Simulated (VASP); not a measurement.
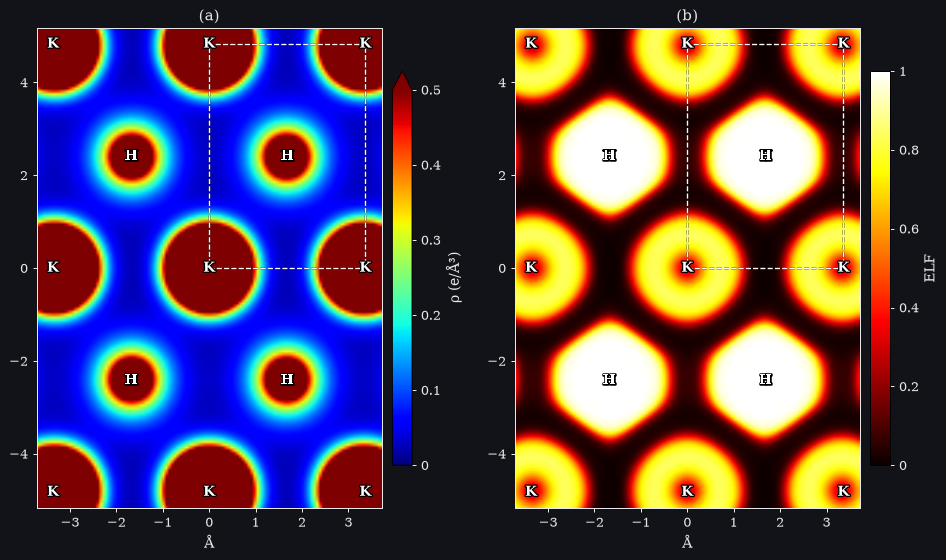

Figure 1: KH. (a) valence pseudo-density; (b) ELF on the (101) plane of the conventional cell.

Space group P4/mmm; a generated structure, not necessarily the stable one; changed on purpose from its base cell (uniaxial x strain +2.9%).

The calculation used VASP 6.6.1, Kohn-Sham DFT of a periodic cell, r2SCAN, VASP PAW PBE potentials, recommended.

The density is the valence pseudo-density of a PAW calculation; it isn't the true density close to the nuclei.

> Read the bonding off the picture.

- Atoms in the plane: K and H.
- K–H (2.94 Å): the density is about 0.06 e/Å³ at the midpoint; the ELF climbs to about 1 towards the hydrogen.
- Between the atoms the lowest density in this plane is 0.03 e/Å³.
- The features right at K lie inside the PAW spheres, where the map follows smoothed inner orbitals and isn't to be read closely.

Timing: the r2SCAN single point behind this (2 atoms in its input) took 2.1 min (wall time) on one MPI rank of Intel Xeon Platinum 8375C (Ice Lake). The command was `mpirun -np 1 vasp_std > vasp.out`. The host was shared, so the time is rough.
